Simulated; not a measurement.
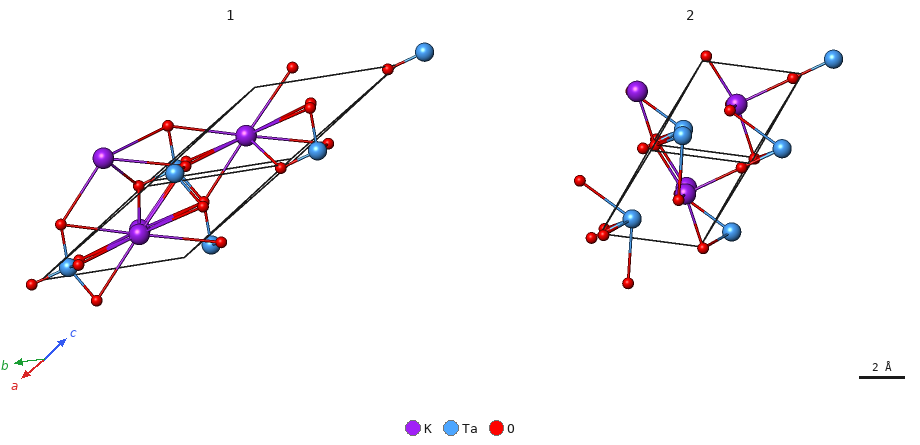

Two geometries of a crystal of KTaO₃ (a generated structure, set up in I4mm) (coarse preliminary run), drawn at one scale. One is the start of a relaxation, the other its converged end. Style: ball-and-stick. Shown: the cell of the calculation, from a free direction.

The calculation used an electronic-structure code, DFT PBE, scalar-relativistic, plane waves, PAW. Settings: plane-wave cutoff 420 eV; k-point mesh 6 × 6 × 6; occupations gaussian; smearing width 0.1 eV; collinear spin; cell and atoms relaxed; force threshold 0.04 eV/Å; at most 70 steps.

> Which one is relaxed?

Structure 1 is the relaxed one. Over 30 accepted moves (34 points after the start) the energy falls by 2941 meV per atom. The largest force component goes from 10 to 0.0046 eV/Å. The pressure goes from −15.25 to 0.05 GPa. The SCF was repeated 4 times at an unchanged geometry on a basis and grid sized afresh for the cell, which shifted the energy by 73.7 meV per atom at most. The K atom moves most relative to the cell: 2.14 Å along [1 1 0]. Largest moves by element: K 2.14 Å, O 1.57 Å, Ta 1.27 Å. The volume changes by −8.6 %, with a = b = c 5.195 → 6.754 Å (+30.0 %), α 121.1° → 147.4°, β 121.1° → 147.4°, γ 88.1° → 46.8°. Near-neighbour distances that change, for instance: K–O 2.797 → 7.051 Å, K–O 4.787 → 3.551 Å, K–O 2.575 → 3.716 Å, O–Ta 2.913 → 1.965 Å. New near contacts form, among them: K–O (3.73 → 2.81 Å). Near contacts open, among them: K–O (2.80 → 7.05 Å). Among the angles between lasting bonds that change: O–Ta–O 61.3° → 105.2°, O–Ta–O 122.6° → 149.5°, Ta–O–Ta 122.6° → 149.5°. The space group stays I4mm (No. 107). The program noted that the starting moments weren't kept. The run took 23 min on 1 thread of Intel(R) Xeon(R) Processor @ 2.50GHz (Skylake/Cascade Lake), on a shared host, peak memory 0.52 GiB.
